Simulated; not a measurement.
# linear Au chain: how converged is the conductance?, part 3 of 4

Wanted: the settings that a converged conductance needs.

DFT PBE, plane waves, PAW; relaxation of a chain's period (the session's first sound run).

So far, conductance of the junction (G₀): step 3 (transmission between the leads, lattice sites 14, setting …) 0.858; step 5 (10 atoms, lattice sites 10) 0.947; step 6 (22 atoms, lattice sites 22) 0.792. Also conductance of the lead as this run defines it (G₀): step 3 2.00.

**7. Transmission, box width 5 Å**

Level of this step: DFT PBE, plane waves, PAW; transmission of a junction in a chain.

System of this step: linear Au chain, one atom replaced by S. The cell holds 14 atoms: 13 Au and 1 S. Cell: a = 5.000 Å, b = 5.000 Å, c = 35.581 Å, α = 90.0°, β = 90.0°, γ = 90.0°. The structure's axis is c.

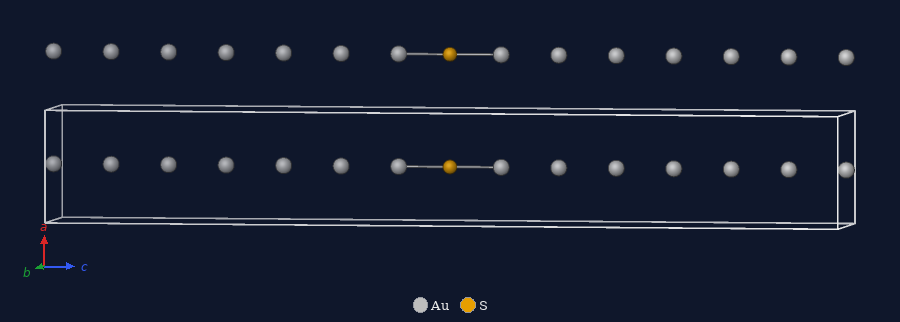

The cell of this step (gold light grey, sulfur orange). 2×1×1 cells are drawn. Some periodic images of atoms are drawn too.

From the base run, the box is changed in width: a narrow box couples the chain to its images, a wide one costs plane waves.

The input, input.yaml:

```yaml
crystal:
  lattice:
    - [5.0, 0.0, 0.0]
    - [0.0, 5.0, 0.0]
    - [0.0, 0.0, 35.5810579886]
  atoms:
    - { symbol: Au, position: [0.5, 0.5, 0.0] }
    - { symbol: Au, position: [0.5, 0.5, 0.07254875] }
    - { symbol: Au, position: [0.5, 0.5, 0.1450975] }
    - { symbol: Au, position: [0.5, 0.5, 0.21764625] }
    - { symbol: Au, position: [0.5, 0.5, 0.290195] }
    - { symbol: Au, position: [0.5, 0.5, 0.362743751] }
    - { symbol: Au, position: [0.5, 0.5, 0.435292501] }
    - { symbol: S, position: [0.5, 0.5, 0.5] }
    - { symbol: Au, position: [0.5, 0.5, 0.564707499] }
    - { symbol: Au, position: [0.5, 0.5, 0.637256249] }
    - { symbol: Au, position: [0.5, 0.5, 0.709805] }
    - { symbol: Au, position: [0.5, 0.5, 0.78235375] }
    - { symbol: Au, position: [0.5, 0.5, 0.8549025] }
    - { symbol: Au, position: [0.5, 0.5, 0.92745125] }
kpoints:
  mp_grid: { grid: [1, 1, 4] }
scf:
  occupations: { method: fermi_dirac, width: 0.05 }
hamiltonian:
  xc: pbe
output:
  transmission:
    e_range: [-2, 2]
    de: 0.035
    kmesh: [1, 1]
    reduced_basis: true
    leads: [[13, 0]]
  write_potential: true
  write_density: true
  volumetric_format: npy
```

Launch:

```sh
$ dft run input.yaml --threads 4 --pin off --max-ram 8192MiB --backend cpu --events-out ev --progress --plain --runs-dir out
```

Numbers of over 12 decimals in the logs are rounded to 6 here.

Output:

```text
[...]
Crystal: 14 atoms, lattice volume = 889.526 Å³
Basis set: ecut = 420 eV, 17475 PW (Γ)
Bands: 152, of which v1, the nominal top of the filled ones, is band 127 counted from 1 (126 counted from 0)
Symmetry: 16 space group operations
[...]
k-points: 3 of 4
[...]
SCF iter   1: F=—  HF=-171829.853778 eV  |F-HF|=—  |Δ(HF+E_count)|=         —  Δρ=1.57e-2  dr2=4.22e1  ethr=1.77e-3  ⟨swp⟩=6.3  Hψ=1786  notcnv=0  defer=15
[...]
SCF iter  17: F=-171829.491620 eV  HF=-171829.491620 eV  |F-HF|=6.47e-8  |Δ(HF+E_count)|=  7.28e-10  Δρ=1.73e-6  dr2=7.45e-8  ethr=3.95e-11  ⟨swp⟩=1.0  Hψ=870  notcnv=0
SCF 1 converged in 17 iterations: F = -171829.491620 eV  dr2 = 7.45e-8
[...]
transmission: 45 of 270 steps passed
transmission: 90 of 270 steps passed
[...]
transmission: 270 of 270 steps passed
WARN: The input density's exchange-correlation potential varies sharply where the density is thin. Do not read a vacuum level from v_tot or v_xc, or from such a field of the output density. On a cell that repeats whose density bears no net charge and no dipole along the vacuum's axis use v_es (v_loc + v_h of the components); under efield.dipole_correction with no amplitude use v_es + v_field, which holds any external [...]
SCF converged after 17 iterations
Free energy (F): -171829.491620 eV
[...]
Internal energy: -171829.239232 eV  (E = F + TS)
E sigma→0 (E₀):  -171829.365426 eV
Entropy (-TS):   -0.252388 eV (-18.028 meV/atom)
Fermi energy:    -0.122504 eV
[...]
--- Band table (eV) ---
  k-point 0: bands = [... 123 lower, -0.3289, -0.1893, -0.1893, -0.1092, -0.1092, 0.2820, 0.5877, 1.9794, ... 21 higher]
  k-point 1: bands = [... 123 lower, -0.3278, -0.2176, -0.2176, -0.0970, -0.0970, 0.1026, 0.8103, 1.7168, ... 21 higher]
  k-point 2: bands = [... 123 lower, -0.2492, -0.2492, -0.2166, -0.0883, -0.0883, -0.0708, 1.0438, 1.4564, ... 21 higher]
--- Transmission ---
  basis      : 221 plane waves across, 45 finite elements along
  points     : 1, standing for a mesh of 1 x 1
  unconverged: the k-mesh may be too coarse, since an axis without vacuum has one point: set a kmesh with more there, and mesh_tolerance
[...]
filled         : 12.0 meV under the level at which it is neutral
    channels       : 3.000000e0 a spin
[...]
junction   : crystal 0 to crystal 0, 0.59 to 33.59 Å
    transmission   : 1.271052e0 a spin
[...]
conductance    : 3.4048e14 S/m² at 300 K (3.4394e14 on every other energy)
[...]
resistance     : 1.6074e-3 Ω µm² beyond half of each lead's own
```

It took 26 s on 4 threads of Arm Neoverse V2, shared host; peak memory 1.7 GiB.

The run finished; it serves as a test, and its numbers are not taken as the result.

The two runs compared:

```csv
quantity,this run,sound run,difference
energy at zero smearing (eV),-171829.37,-171823.79,-5.58
"transmission at the energy nearest the Fermi level, one spin",1.2711,0.86247,0.409
step of the lead's Hamiltonian (meV),52.5,36.9,15.6
conductance of the lead as this run defines it (G₀),2.4267,1.9982,0.429
conductance of the junction (G₀),1.0986,0.85775,0.241
```

The two runs differ clearly in the transmission at the energy nearest the Fermi level, one spin: 1.27 against 0.862.

**8. Transmission between the leads, box width 6 Å**

From the base run, the box is changed in width: a narrow box couples the chain to its images, a wide one costs plane waves.

The cell differs from the one that the last finished run ended in (a 5.000 → 6.000 Å, b 5.000 → 6.000 Å).

Changes to input.yaml since step 7:

```diff
@@ -2,4 +2,4 @@
   lattice:
-    - [5.0, 0.0, 0.0]
-    - [0.0, 5.0, 0.0]
+    - [6.0, 0.0, 0.0]
+    - [0.0, 6.0, 0.0]
     - [0.0, 0.0, 35.5810579886]
```

Output:

```text
[...]
Crystal: 14 atoms, lattice volume = 1280.918 Å³
Basis set: ecut = 420 eV, 25003 PW (Γ)
Bands: 152, of which v1, the nominal top of the filled ones, is band 127 counted from 1 (126 counted from 0)
Symmetry: 16 space group operations
[...]
k-points: 3 of 4
[...]
basis      : 317 plane waves across, 45 finite elements along
  points     : 1, standing for a mesh of 1 x 1
[...]
filled         : 9.3 meV under the level at which it is neutral
    channels       : 3.000000e0 a spin
[...]
junction   : crystal 0 to crystal 0, 0.59 to 33.59 Å
    transmission   : 1.024277e0 a spin
[...]
conductance    : 1.9642e14 S/m² at 300 K (1.9797e14 on every other energy)
[...]
resistance     : 2.9086e-3 Ω µm² beyond half of each lead's own
[key lines of the parts left out:]
SCF converged after 16 iterations
Free energy (F): -171825.225729 eV
Fermi energy:    -1.929835 eV
```

Run time: 41 s. Hardware: 4 threads; peak memory 2.6 GiB; 2.5 min of CPU time.

Table of transmission, one spin by energy, zero at the Fermi level:

```csv
energy (eV),"transmission, one spin"
-2.000,1.37
-1.790,1.31
-1.615,1.20
-1.440,1.51
-1.405,1.000
-1.195,0.773
-1.125,1.66
-0.985,1.28
-0.810,1.06
-0.600,1.20
-0.390,1.25
-0.215,1.20
-0.005,1.02
0.205,0.669
0.415,0.608
0.590,0.574
0.800,0.552
1.010,0.544
1.185,0.543
1.395,0.544
1.605,0.544
1.815,0.541
```

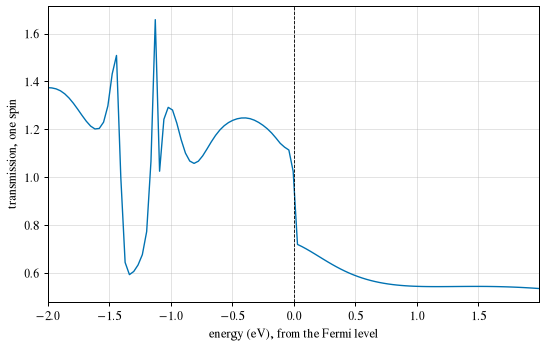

Transmission, one spin, plotted against energy.

The conductance is 0.913 G₀, with 3 channels a spin open in the lead. The conductance lies +6.4 % from that of the first transmission run. The cell's energy moves by -1.31 eV against the base run, a measure of how much the chain feels its images. The lead's Hamiltonian steps by 43.3 meV, which the program calls too much for a lead. The largest term of the program's error estimate is 34 %.

**9. The open system, box width 10 Å**

From the base run, the box is changed in width: a narrow box couples the chain to its images, a wide one costs plane waves.

The cell differs from that of the last finished run only in the vacuum's length (a 6.000 → 10.000 Å, b 6.000 → 10.000 Å).

Changes to input.yaml since step 8:

```diff
@@ -2,4 +2,4 @@
   lattice:
-    - [6.0, 0.0, 0.0]
-    - [0.0, 6.0, 0.0]
+    - [10.0, 0.0, 0.0]
+    - [0.0, 10.0, 0.0]
     - [0.0, 0.0, 35.5810579886]
```

Output:

```text
[...]
Crystal: 14 atoms, lattice volume = 3558.106 Å³
Basis set: ecut = 420 eV, 69667 PW (Γ)
Bands: 152, of which v1, the nominal top of the filled ones, is band 127 counted from 1 (126 counted from 0)
Symmetry: 16 space group operations
[...]
k-points: 3 of 4
[...]
basis      : 877 plane waves across, 45 finite elements along
  points     : 1, standing for a mesh of 1 x 1
[...]
filled         : 6.9 meV under the level at which it is neutral
    channels       : 3.000000e0 a spin
[...]
junction   : crystal 0 to crystal 0, 0.59 to 33.59 Å
    transmission   : 8.532583e-1 a spin
[...]
conductance    : 6.6261e13 S/m² at 300 K (6.6541e13 on every other energy)
[...]
resistance     : 8.6118e-3 Ω µm² beyond half of each lead's own
[key lines of the parts left out:]
SCF converged after 16 iterations
Free energy (F): -171823.734402 eV
Fermi energy:    -4.720044 eV
```

Wall time 2.9 min (4 threads); peak memory 6.6 GiB; 6.8 min of CPU time.

The transmission, one spin by energy, zero at the Fermi level:

```csv
energy (eV),"transmission, one spin"
-2.000,1.44
-1.790,1.39
-1.615,1.30
-1.405,1.55
-1.370,1.62
-1.195,0.749
-1.055,1.75
-0.985,1.24
-0.810,1.02
-0.600,1.17
-0.425,1.28
-0.390,1.28
-0.215,1.19
-0.005,0.853
0.205,0.649
0.415,0.590
0.590,0.557
0.800,0.537
1.010,0.530
1.185,0.529
1.395,0.530
1.605,0.530
1.815,0.528
```

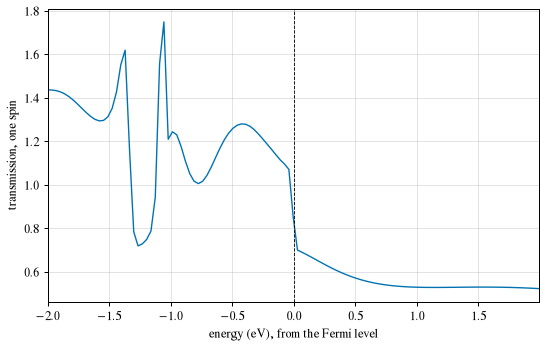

Transmission, one spin against energy.

The conductance is 0.855 G₀, with 3 channels a spin open in the lead. The conductance lies -0.3 % from that of the first transmission run. The cell's energy moves by +0.18 eV against the base run, a measure of how much the chain feels its images. The lead's Hamiltonian steps by 36.5 meV, which the program calls too much for a lead. The largest term of the program's error estimate is 28 %.

**10. The open system, 14 atoms, cutoff 250 eV**

From the base run, the cutoff is changed: it sets the number of plane waves, and with it time and memory. Against the base run, the cutoff is 250 eV against 420.

Changes to input.yaml since step 9:

```diff
@@ -2,4 +2,4 @@
   lattice:
-    - [10.0, 0.0, 0.0]
-    - [0.0, 10.0, 0.0]
+    - [7.5, 0.0, 0.0]
+    - [0.0, 7.5, 0.0]
     - [0.0, 0.0, 35.5810579886]
@@ -36 +36,3 @@
   volumetric_format: npy
+basis:
+  ecutwfc: "250 eV"
```

Output:

```text
Warning: basis.ecutwfc = 250 eV is below the records' recommended 420 eV, and the density's cutoff is lower with it unless basis.ecutrho_ratio is high enough to keep the records' density cutoff: compare with a run at a higher cutoff
[...]
Crystal: 14 atoms, lattice volume = 2001.435 Å³
Basis set: ecut = 250 eV, 18023 PW (Γ)
Bands: 152, of which v1, the nominal top of the filled ones, is band 127 counted from 1 (126 counted from 0)
Symmetry: 16 space group operations
[...]
k-points: 3 of 4
[...]
SCF iter   1: F=—  HF=-171808.122760 eV  |F-HF|=—  |Δ(HF+E_count)|=         —  Δρ=1.28e-2  dr2=7.53e0  ethr=1.77e-3  ⟨swp⟩=7.7  Hψ=1985  notcnv=0  defer=3
[...]
SCF iter  17: F=-171807.711820 eV  HF=-171807.711820 eV  |F-HF|=2.07e-9  |Δ(HF+E_count)|=   1.98e-7  Δρ=8.28e-7  dr2=3.76e-8  ethr=3.95e-11  ⟨swp⟩=13.0  Hψ=1664  notcnv=0
SCF 1 converged in 17 iterations: F = -171807.711820 eV  dr2 = 3.76e-8
[...]
transmission: 35 of 210 steps passed
transmission: 70 of 210 steps passed
[...]
transmission: 210 of 210 steps passed
[...]
SCF converged after 17 iterations
Free energy (F): -171807.711820 eV
[...]
Internal energy: -171807.475992 eV  (E = F + TS)
E sigma→0 (E₀):  -171807.593906 eV
Entropy (-TS):   -0.235829 eV (-16.845 meV/atom)
Fermi energy:    -3.469874 eV
[...]
--- Band table (eV) ---
  k-point 0: bands = [... 123 lower, -3.6411, -3.5858, -3.5858, -3.4790, -3.4790, -2.8780, -2.5413, -1.1768, ... 21 higher]
  k-point 1: bands = [... 123 lower, -3.6094, -3.6094, -3.5249, -3.4661, -3.4661, -3.0467, -2.3326, -1.4284, ... 21 higher]
  k-point 2: bands = [... 123 lower, -3.6337, -3.6337, -3.4554, -3.4554, -3.3973, -3.2086, -2.1118, -1.6773, ... 21 higher]
--- Transmission ---
  basis      : 293 plane waves across, 35 finite elements along
  points     : 1, standing for a mesh of 1 x 1
[...]
filled         : 103.8 meV over the level at which it is neutral
    channels       : 1.000000e0 a spin
[...]
junction   : crystal 0 to crystal 0, 0.59 to 33.59 Å
    transmission   : 6.907333e-1 a spin
[...]
conductance    : 9.4962e13 S/m² at 300 K (9.5164e13 on every other energy)
[...]
resistance     : 3.3285e-3 Ω µm² beyond half of each lead's own
```

Run time: 31 s. Hardware: 4 threads; peak memory 1.9 GiB; 1.9 min of CPU time.

The run finished; it serves as a test, and its numbers are not taken as the result.

Side by side:

```csv
quantity,this run,sound run,difference
energy at zero smearing (eV),-171807.59,-171823.79,16.2
"transmission at the energy nearest the Fermi level, one spin",0.69073,0.86247,-0.172
"channels at the energy nearest the Fermi level, one spin",1,3,-2
step of the lead's Hamiltonian (meV),22.3,36.9,-14.6
conductance of the lead as this run defines it (G₀),1.0079,1.9982,-0.990
conductance of the junction (G₀),0.68941,0.85775,-0.168
```

The two runs differ clearly in the channels at the energy nearest the Fermi level, one spin: 1 against 3.

**11. The open system, 14 atoms, cutoff 330 eV**

From the base run, the cutoff is changed: it sets the number of plane waves, and with it time and memory. Against the base run, the cutoff is 330 eV against 420.

Changes to input.yaml since step 10:

```diff
@@ -37,2 +37,2 @@
 basis:
-  ecutwfc: "250 eV"
+  ecutwfc: "330 eV"
```

Output:

```text
[...]
Crystal: 14 atoms, lattice volume = 2001.435 Å³
Basis set: ecut = 330 eV, 27209 PW (Γ)
Bands: 152, of which v1, the nominal top of the filled ones, is band 127 counted from 1 (126 counted from 0)
Symmetry: 16 space group operations
[...]
k-points: 3 of 4
[...]
basis      : 385 plane waves across, 39 finite elements along
  points     : 1, standing for a mesh of 1 x 1
[...]
filled         : 5.3 meV under the level at which it is neutral
    channels       : 3.000000e0 a spin
[...]
junction   : crystal 0 to crystal 0, 0.59 to 33.59 Å
    transmission   : 7.903699e-1 a spin
[...]
conductance    : 1.1637e14 S/m² at 300 K (1.1679e14 on every other energy)
[...]
resistance     : 4.8751e-3 Ω µm² beyond half of each lead's own
[key lines of the parts left out:]
SCF converged after 16 iterations
Free energy (F): -171823.681167 eV
Fermi energy:    -3.466866 eV
```

Wall time 42 s (4 threads); peak memory 2.8 GiB.

The conductance is 0.845 G₀, with 3 channels a spin open in the lead. The conductance lies -1.5 % from that of the first transmission run. The lead's Hamiltonian steps by 36.2 meV, which the program calls too much for a lead. The largest term of the program's error estimate is 27 %.

**12. Transmission, 14 atoms, cutoff 550 eV**

From the base run, the cutoff is changed: it sets the number of plane waves, and with it time and memory. Against the base run, the cutoff is 550 eV against 420.

Changes to input.yaml since step 11:

```diff
@@ -37,2 +37,2 @@
 basis:
-  ecutwfc: "330 eV"
+  ecutwfc: "550 eV"
```

Output:

```text
[...]
Crystal: 14 atoms, lattice volume = 2001.435 Å³
Basis set: ecut = 550 eV, 58681 PW (Γ)
Bands: 152, of which v1, the nominal top of the filled ones, is band 127 counted from 1 (126 counted from 0)
Symmetry: 16 space group operations
[...]
k-points: 3 of 4
[...]
basis      : 657 plane waves across, 51 finite elements along
  points     : 1, standing for a mesh of 1 x 1
[...]
filled         : 7.4 meV under the level at which it is neutral
    channels       : 3.000000e0 a spin
[...]
junction   : crystal 0 to crystal 0, 0.59 to 33.59 Å
    transmission   : 8.707611e-1 a spin
[...]
conductance    : 1.1837e14 S/m² at 300 K (1.1870e14 on every other energy)
[...]
resistance     : 4.8256e-3 Ω µm² beyond half of each lead's own
[key lines of the parts left out:]
SCF converged after 16 iterations
Free energy (F): -171823.932469 eV
Fermi energy:    -3.467313 eV
```

Wall time 1.7 min (4 threads); peak memory 5.6 GiB.

Table of transmission, one spin by energy, zero at the Fermi level:

```csv
energy (eV),"transmission, one spin"
-2.0000,1.43
-1.7550,1.36
-1.5100,1.30
-1.4050,1.57
-1.2650,0.703
-1.0900,1.65
-0.9850,1.25
-0.7400,1.02
-0.4950,1.26
-0.4250,1.27
-0.2500,1.21
-0.0050,0.871
0.2400,0.641
0.4850,0.578
0.7650,0.542
1.0100,0.532
1.2550,0.532
1.5000,0.533
1.7450,0.531
```

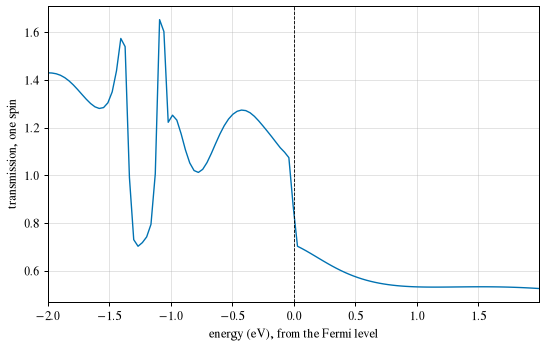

Transmission, one spin, plotted against energy.

The conductance is 0.859 G₀, with 3 channels a spin open in the lead. The conductance lies +0.2 % from that of the first transmission run. The lead's Hamiltonian steps by 36.9 meV, which the program calls too much for a lead. The largest term of the program's error estimate is 29 %.

**13. Transmission, smearing width 0.2 eV**

From the base run, the smearing is changed: with few k-points along the long cell it bears on where the Fermi level falls and on how levels near it are filled.

Changes to input.yaml since step 12:

```diff
@@ -23,3 +23,3 @@
 scf:
-  occupations: { method: fermi_dirac, width: 0.05 }
+  occupations: { method: fermi_dirac, width: 0.2 }
 hamiltonian:
@@ -36,3 +36 @@
   volumetric_format: npy
-basis:
-  ecutwfc: "550 eV"
```

Output:

```text
band count auto-derived: 170 (N_el = 253.0; filled up to band 127; 152 by the electrons, moments and atoms)
[...]
Crystal: 14 atoms, lattice volume = 2001.435 Å³
Basis set: ecut = 420 eV, 39159 PW (Γ)
Bands: 170, of which v1, the nominal top of the filled ones, is band 127 counted from 1 (126 counted from 0)
Symmetry: 16 space group operations
[...]
k-points: 3 of 4
[...]
SCF iter   1: F=—  HF=-171825.074739 eV  |F-HF|=—  |Δ(HF+E_count)|=         —  Δρ=2.03e-3  dr2=1.96e-1  ethr=1.77e-3  ⟨swp⟩=7.3  Hψ=2281  notcnv=0  defer=16
[...]
SCF iter  10: F=-171825.066895 eV  HF=-171825.066895 eV  |F-HF|=5.34e-8  |Δ(HF+E_count)|=   8.51e-8  Δρ=1.35e-6  dr2=7.14e-8  ethr=3.95e-11  ⟨swp⟩=18.0  Hψ=3182  notcnv=0
[...]
SCF 1 converged in 10 iterations: F = -171825.066895 eV  dr2 = 7.14e-8
[...]
transmission: 45 of 270 steps passed
transmission: 90 of 270 steps passed
[...]
transmission: 270 of 270 steps passed
[...]
SCF converged after 10 iterations
Free energy (F): -171825.066895 eV
[...]
Internal energy: -171822.983840 eV  (E = F + TS)
E sigma→0 (E₀):  -171824.025368 eV
Entropy (-TS):   -2.083055 eV (-148.790 meV/atom)
Fermi energy:    -3.330094 eV
[...]
--- Band table (eV) ---
  k-point 0: bands = [... 123 lower, -3.7013, -3.6811, -3.6811, -3.3924, -3.3924, -2.9574, -2.6364, -1.2690, ... 39 higher]
  k-point 1: bands = [... 123 lower, -3.6966, -3.6966, -3.5873, -3.3905, -3.3905, -3.1257, -2.4256, -1.5225, ... 39 higher]
  k-point 2: bands = [... 123 lower, -3.7165, -3.7165, -3.4662, -3.3887, -3.3887, -3.2841, -2.2038, -1.7725, ... 39 higher]
--- Transmission ---
  basis      : 497 plane waves across, 45 finite elements along
  points     : 1, standing for a mesh of 1 x 1
[...]
filled         : 263.8 meV over the level at which it is neutral
    channels       : 1.000000e0 a spin
[...]
junction   : crystal 0 to crystal 0, 0.59 to 33.59 Å
    transmission   : 6.484232e-1 a spin
[...]
conductance    : 8.9203e13 S/m² at 300 K (8.9185e13 on every other energy)
[...]
resistance     : 3.9511e-3 Ω µm² beyond half of each lead's own
```

Wall time 51 s (4 threads); peak memory 4.1 GiB.

The run finished; it serves as a test, and its numbers are not taken as the result.

Side by side:

```csv
quantity,this run,sound run,difference
energy at zero smearing (eV),-171824.03,-171823.79,-0.235
"transmission at the energy nearest the Fermi level, one spin",0.64842,0.86247,-0.214
"channels at the energy nearest the Fermi level, one spin",1,3,-2
step of the lead's Hamiltonian (meV),13.7,36.9,-23.2
conductance of the lead as this run defines it (G₀),1.0000,1.9982,-0.998
conductance of the junction (G₀),0.64760,0.85775,-0.210
```

One result that differs is the channels at the energy nearest the Fermi level, one spin, 1 against 3.

[end of part 3 of 4]

[Logs are printed without paths, hosts, clocks, repeated set-up lines and the standing remarks that a program may print on its own settings, such as how far it seeks lower states.]

[Hosts, paths, dates, database ids (printed as entryN), source tags and the programs' standing remarks are cut or masked in the printed files.]
